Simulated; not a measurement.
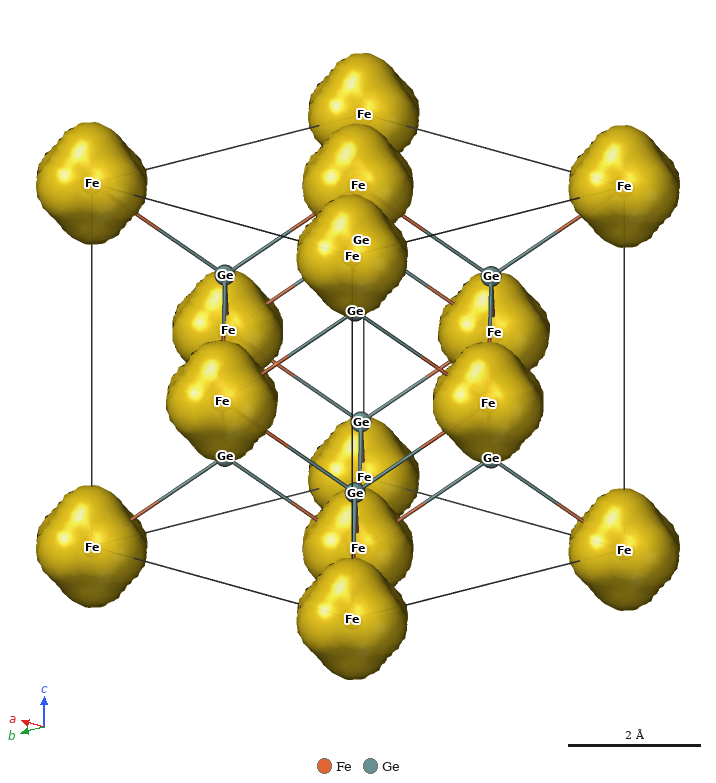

The picture shows: FeGe₂. Isosurface of the spin density (up minus down) at +0.06 e/Å³ (yellow), seen at an oblique angle. Sticks mark near contacts.

Space group Fm-3m; spin-polarised.

Level of theory: DFT PBE, scalar-relativistic, plane waves, PAW.

Core electrons are frozen (PAW), and the valence fields are smoothed inside the atomic spheres.

> Which atoms carry the moments, and with what signs?

The spin density sits on Fe: +0.8 μB (×4) in one cell of 12 atoms: parallel moments, as they must be, since the calculation's own cell holds one magnetic site. The cell of the calculation (3 atoms) carries 0.9 μB of net spin moment.

Time and hardware: the PBE cell relaxation behind this (3 atoms in its input) needed 48 s (wall time) on 4 threads of Arm Neoverse N1, with a peak memory of 0.48 GiB. The host was shared, and the program was a development build.
